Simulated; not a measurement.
Al₄₈O₇₂: single-point calculation (part 2 of 2)

The same run, continued: Al₄₈O₇₂ (R-3c, 120 atoms in the cell); DFT, HSE06, PAW, plane waves; cutoff 420 eV, 1×1×1 k-mesh, Fermi–Dirac smearing of 0.01 eV. The structure was built on a prototype by a generator.

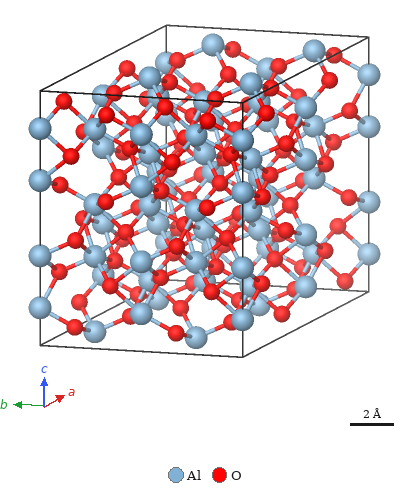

*The structure (ball-and-stick view of the cell of the calculation, seen at an oblique angle).*

**Output, continued**
```
--- Per-component energies (eV) ---
  E_band       = -272.846478
  E_kinetic    = 14272.322849
  E_local      = -23858.946751  (includes V_loc(G=0)·N_el)
  E_nonlocal   = 3792.844599
  E_hartree    = 8885.065651
  E_xc         = -5932.115458
  E_vxc        = -6685.437980  (∫ρ·V_xc dr)
  E_exx        = -1635.080709  (= α·E_x^exact, valence–valence)
  E_paw        = -33675.812351  (= ΣΔE_a)
  E_vpaw       = -2293.753451  (= ΣTr[D̂ρ^β])
  E_aug_tail   = 0.180765  (compensation charges beyond the density's cutoff)
  E_ewald      = -28695.831748
  E_core_change = -4.072218  (= ΣΔE_core)
  E_smearing   = -0.000000  (= −TS)
  E_closure    = 0.000009  (closes the sum)
  Σ components = -66851.445361   (vs F -66851.445361, Δ=0.00e0)
--- Forces (eV/Å), atoms counted from 1 ---
  atom   1  Al    -0.00000000    -0.00000000    -0.02602628
  atom   2  Al    -0.00000000     0.00000000    -0.02602628
  atom   3  Al     0.00000000     0.00000000    -0.02602628
  atom   4  Al    -0.00000000     0.00000000    -0.02602628
  atom   5  Al     0.00000000    -0.00000000    -0.02602628
  atom   6  Al    -0.00000000    -0.00000000    -0.02602628
  atom   7  Al     0.00000000    -0.00000000    -0.02602628
  atom   8  Al    -0.00000000    -0.00000000    -0.02602628
  atom   9  Al     0.00000000     0.00000000     0.02602628
  atom  10  Al    -0.00000000     0.00000000     0.02602628
  atom  11  Al    -0.00000000     0.00000000     0.02602628
  atom  12  Al    -0.00000000     0.00000000     0.02602628
  atom  13  Al    -0.00000000    -0.00000000    -0.02602628
  atom  14  Al    -0.00000000    -0.00000000    -0.02602628
  atom  15  Al    -0.00000000    -0.00000000    -0.02602628
  atom  16  Al    -0.00000000    -0.00000000    -0.02602628
  atom  17  Al    -0.00000000     0.00000000    -0.02602628
  atom  18  Al     0.00000000    -0.00000000    -0.02602628
  atom  19  Al     0.00000000    -0.00000000    -0.02602628
  atom  20  Al    -0.00000000    -0.00000000    -0.02602628
  atom  21  Al     0.00000000    -0.00000000     0.02602628
  atom  22  Al     0.00000000     0.00000000     0.02602628
  atom  23  Al     0.00000000     0.00000000     0.02602628
  atom  24  Al     0.00000000     0.00000000     0.02602628
  atom  25  Al    -0.00000000     0.00000000     0.02602628
  atom  26  Al     0.00000000     0.00000000     0.02602628
  atom  27  Al     0.00000000     0.00000000     0.02602628
  atom  28  Al     0.00000000     0.00000000     0.02602628
  atom  29  Al    -0.00000000     0.00000000    -0.02602628
  atom  30  Al    -0.00000000     0.00000000    -0.02602628
  atom  31  Al    -0.00000000     0.00000000    -0.02602628
  atom  32  Al    -0.00000000     0.00000000    -0.02602628
  atom  33  Al    -0.00000000    -0.00000000    -0.02602628
  atom  34  Al    -0.00000000    -0.00000000    -0.02602628
  atom  35  Al    -0.00000000    -0.00000000    -0.02602628
  atom  36  Al     0.00000000    -0.00000000    -0.02602628
  atom  37  Al    -0.00000000    -0.00000000     0.02602628
  atom  38  Al     0.00000000     0.00000000     0.02602628
  atom  39  Al     0.00000000    -0.00000000     0.02602628
  atom  40  Al     0.00000000    -0.00000000     0.02602628
  atom  41  Al     0.00000000    -0.00000000     0.02602628
  atom  42  Al     0.00000000     0.00000000     0.02602628
  atom  43  Al    -0.00000000     0.00000000     0.02602628
  atom  44  Al     0.00000000     0.00000000     0.02602628
  atom  45  Al     0.00000000    -0.00000000     0.02602628
  atom  46  Al    -0.00000000     0.00000000     0.02602628
  atom  47  Al     0.00000000     0.00000000     0.02602628
  atom  48  Al     0.00000000    -0.00000000     0.02602628
  atom  49  O      0.02114016     0.00000000    -0.00000000
  atom  50  O      0.02114016     0.00000000    -0.00000000
  atom  51  O      0.02114016     0.00000000    -0.00000000
  atom  52  O      0.02114016     0.00000000    -0.00000000
  atom  53  O      0.01057008    -0.01830791    -0.00000000
  atom  54  O      0.01057008    -0.01830791     0.00000000
  atom  55  O      0.01057008    -0.01830791     0.00000000
  atom  56  O      0.01057008    -0.01830791     0.00000000
  atom  57  O     -0.01057008     0.01830791     0.00000000
  atom  58  O     -0.01057008     0.01830791    -0.00000000
  atom  59  O     -0.01057008     0.01830791    -0.00000000
  atom  60  O     -0.01057008     0.01830791    -0.00000000
  atom  61  O     -0.01057008    -0.01830791     0.00000000
  atom  62  O     -0.01057008    -0.01830791     0.00000000
  atom  63  O     -0.01057008    -0.01830791     0.00000000
  atom  64  O     -0.01057008    -0.01830791     0.00000000
  atom  65  O     -0.02114016    -0.00000000     0.00000000
  atom  66  O     -0.02114016     0.00000000    -0.00000000
  atom  67  O     -0.02114016     0.00000000    -0.00000000
  atom  68  O     -0.02114016    -0.00000000     0.00000000
  atom  69  O     -0.01057008    -0.01830791     0.00000000
  atom  70  O     -0.01057008    -0.01830791    -0.00000000
  atom  71  O     -0.01057008    -0.01830791     0.00000000
  atom  72  O     -0.01057008    -0.01830791     0.00000000
  atom  73  O      0.01057008    -0.01830791    -0.00000000
  atom  74  O      0.01057008    -0.01830791    -0.00000000
  atom  75  O      0.01057008    -0.01830791     0.00000000
  atom  76  O      0.01057008    -0.01830791     0.00000000
  atom  77  O     -0.02114016     0.00000000     0.00000000
  atom  78  O     -0.02114016    -0.00000000    -0.00000000
  atom  79  O     -0.02114016    -0.00000000    -0.00000000
  atom  80  O     -0.02114016     0.00000000    -0.00000000
  atom  81  O     -0.01057008    -0.01830791     0.00000000
  atom  82  O     -0.01057008    -0.01830791     0.00000000
  atom  83  O     -0.01057008    -0.01830791     0.00000000
  atom  84  O     -0.01057008    -0.01830791     0.00000000
  atom  85  O      0.01057008    -0.01830791     0.00000000
  atom  86  O      0.01057008    -0.01830791     0.00000000
  atom  87  O      0.01057008    -0.01830791     0.00000000
  atom  88  O      0.01057008    -0.01830791     0.00000000
  atom  89  O      0.01057008     0.01830791    -0.00000000
  atom  90  O      0.01057008     0.01830791    -0.00000000
  atom  91  O      0.01057008     0.01830791     0.00000000
  atom  92  O      0.01057008     0.01830791    -0.00000000
  atom  93  O      0.02114016     0.00000000     0.00000000
  atom  94  O      0.02114016     0.00000000    -0.00000000
  atom  95  O      0.02114016     0.00000000    -0.00000000
  atom  96  O      0.02114016     0.00000000    -0.00000000
  atom  97  O     -0.01057008     0.01830791    -0.00000000
  atom  98  O     -0.01057008     0.01830791    -0.00000000
  atom  99  O     -0.01057008     0.01830791    -0.00000000
  atom 100  O     -0.01057008     0.01830791    -0.00000000
  atom 101  O      0.01057008     0.01830791    -0.00000000
  atom 102  O      0.01057008     0.01830791    -0.00000000
  atom 103  O      0.01057008     0.01830791     0.00000000
  atom 104  O      0.01057008     0.01830791    -0.00000000
  atom 105  O      0.02114016    -0.00000000     0.00000000
  atom 106  O      0.02114016     0.00000000    -0.00000000
  atom 107  O      0.02114016     0.00000000     0.00000000
  atom 108  O      0.02114016    -0.00000000    -0.00000000
  atom 109  O     -0.02114016     0.00000000    -0.00000000
  atom 110  O     -0.02114016    -0.00000000    -0.00000000
  atom 111  O     -0.02114016    -0.00000000    -0.00000000
  atom 112  O     -0.02114016    -0.00000000    -0.00000000
  atom 113  O      0.01057008     0.01830791    -0.00000000
  atom 114  O      0.01057008     0.01830791    -0.00000000
  atom 115  O      0.01057008     0.01830791    -0.00000000
  atom 116  O      0.01057008     0.01830791    -0.00000000
  atom 117  O     -0.01057008     0.01830791    -0.00000000
  atom 118  O     -0.01057008     0.01830791     0.00000000
  atom 119  O     -0.01057008     0.01830791    -0.00000000
  atom 120  O     -0.01057008     0.01830791     0.00000000
  max |Σ_I F_I| component: 7.29e-17 eV/Å
--- Band table (eV) ---
  k-point 0: bands = ["-14.4267", "-13.9373", "-13.9373", "-13.3459", "-13.3459", "-13.3459", "-13.3459", "-13.3459", "-13.3459", "-13.2200", ... 198 levels left out ..., "4.7749", "4.7749", "4.7749", "4.7749", "4.7749", "4.9184", "4.9184", "4.9303", "4.9303", "4.9303", "4.9461", "4.9461", "4.9461", "4.9461", "4.9461", "4.9461", "4.9597", "4.9597", "4.9597", "4.9597", "5.0228", "5.0228", "5.0234", "5.0234", "5.0234", "5.1096", "5.1096", "5.1096", "5.1096",
      "5.1096", "5.1096", "5.1682", "5.1682", "5.1682", "5.1682", "5.1682", "5.1682", "5.2581", "5.2581", "5.2581", "5.4173", "5.4173", "5.4173", "5.5734", "5.5734", "5.5734", "5.5734", "5.5734", "5.5734", "5.5826", "5.5826", "5.5826", "5.7912", "5.7912", "5.8093", "5.8093", "5.8093", "5.8093", "5.9229", "5.9229", "5.9229", "5.9229", "5.9229", "5.9229", "6.0211", "6.0211", "6.0211", "6.0211", "6.0211",
      "6.0211", "6.0716", "6.0716", "6.0716", "6.1586", "6.1586", "6.1586", "6.1586", "6.3236", "6.3236", "6.3812", "14.3792", "15.9473", "15.9473", "17.3629", "17.4006", "17.4006", "17.5047", "17.5047", "17.5047", "17.5047", "17.5047", "17.5047", "17.7770", "17.7770", "17.7770", "17.7770", "17.7770", "17.7770", "17.8439", "17.8439", "17.8439", "17.9669", "17.9669", "17.9669", "17.9669", "17.9669", "17.9669", "18.0682", "18.0682",
      "18.0682", "18.2489", "18.2489", "18.2489", "18.5513", "18.5513", "18.5513", "18.5513", "18.5513", "18.5513", "18.7620", "18.7620", "18.7620", "18.9935", "18.9935", "19.1614", "19.4979", "19.4979", "19.4979", "19.6345", "19.6345", "19.6345", "19.8158", "19.8158", "19.8158", "19.8158", "19.8158", "19.8158", "19.8923", "19.8923", "19.9031", "19.9031", "19.9031", "19.9112", "19.9112", "20.0504", "20.1213", "20.1213", "20.1213", "20.1213",
      "20.1213", "20.1213", "20.3226", "20.3226", "20.3226", "20.3226", "20.3226", "20.3226", "20.5804", "20.5804", "20.5804", "20.5804", "20.6410", "20.6410", "20.6410", "20.6410", "20.6410", "20.6410", "20.7265", "20.7265", "20.7761", "20.9840", "20.9840", "21.1488", "21.1488", "21.1488", "21.1488", "21.1488", "21.1488", "21.2123", "21.2123", "21.2123", "21.2218", "21.2218", "21.2218", "21.2218", "21.2339", "21.2339", "21.2339", "21.4172",
      "21.4172", "21.4172", "21.4451", "21.4451", "21.4451", "21.4451", "21.4451", "21.4451", "21.4673", "21.4673", "21.7542"]
--- Löwdin populations: 120 sites ---
  site symbol       q [e]
     0     Al      1.6597
     1     Al      1.6597
     2     Al      1.6597
     3     Al      1.6597
     4     Al      1.6597
     5     Al      1.6597
     6     Al      1.6597
     7     Al      1.6597
     8     Al      1.6597
     9     Al      1.6597
    10     Al      1.6597
    11     Al      1.6597
    12     Al      1.6597
    13     Al      1.6597
    14     Al      1.6597
    15     Al      1.6597
    16     Al      1.6597
    17     Al      1.6597
    18     Al      1.6597
    19     Al      1.6597
    20     Al      1.6597
    21     Al      1.6597
    22     Al      1.6597
    23     Al      1.6597
    24     Al      1.6597
    25     Al      1.6597
    26     Al      1.6597
    27     Al      1.6597
    28     Al      1.6597
    29     Al      1.6597
    30     Al      1.6597
    31     Al      1.6597
    32     Al      1.6597
    33     Al      1.6597
    34     Al      1.6597
    35     Al      1.6597
    36     Al      1.6597
    37     Al      1.6597
    38     Al      1.6597
    39     Al      1.6597
    40     Al      1.6597
    41     Al      1.6597
    42     Al      1.6597
    43     Al      1.6597
    44     Al      1.6597
    45     Al      1.6597
    46     Al      1.6597
    47     Al      1.6597
    48      O      6.8277
    49      O      6.8277
    50      O      6.8277
    51      O      6.8277
    52      O      6.8277
    53      O      6.8277
    54      O      6.8277
    55      O      6.8277
    56      O      6.8277
    57      O      6.8277
    58      O      6.8277
    59      O      6.8277
    60      O      6.8277
    61      O      6.8277
    62      O      6.8277
    63      O      6.8277
    64      O      6.8277
    65      O      6.8277
    66      O      6.8277
    67      O      6.8277
    68      O      6.8277
    69      O      6.8277
    70      O      6.8277
    71      O      6.8277
    72      O      6.8277
    73      O      6.8277
    74      O      6.8277
    75      O      6.8277
    76      O      6.8277
    77      O      6.8277
    78      O      6.8277
    79      O      6.8277
    80      O      6.8277
    81      O      6.8277
    82      O      6.8277
    83      O      6.8277
    84      O      6.8277
    85      O      6.8277
    86      O      6.8277
    87      O      6.8277
    88      O      6.8277
    89      O      6.8277
    90      O      6.8277
    91      O      6.8277
    92      O      6.8277
    93      O      6.8277
    94      O      6.8277
    95      O      6.8277
    96      O      6.8277
    97      O      6.8277
    98      O      6.8277
    99      O      6.8277
   100      O      6.8277
   101      O      6.8277
   102      O      6.8277
   103      O      6.8277
   104      O      6.8277
   105      O      6.8277
   106      O      6.8277
   107      O      6.8277
   108      O      6.8277
   109      O      6.8277
   110      O      6.8277
   111      O      6.8277
   112      O      6.8277
   113      O      6.8277
   114      O      6.8277
   115      O      6.8277
   116      O      6.8277
   117      O      6.8277
   118      O      6.8277
   119      O      6.8277
  spilling = 0.008238 (of n_electrons = 576.000000)
```

**Summary**

```json
{"quantity": "outcome", "value": "converged"}
{"quantity": "space group (tolerance 0.01 Å)", "value": "R-3c (167)"}
{"quantity": "electrons treated", "value": "576"}
{"quantity": "free energy", "value": "−66851.4454 eV"}
{"quantity": "Fermi energy", "value": "10.380 eV"}
{"quantity": "largest force (length of the vector)", "value": "0.026 eV/Å"}
{"quantity": "wall time", "value": "7.7 min (CPU time 51 min)"}
{"quantity": "peak memory", "value": "7.7 GiB"}
```

**Remarks**

Warnings of the run: the structure was made exactly symmetric. The k-point mesh may be coarse for a cell of this size, so the results may not be converged.
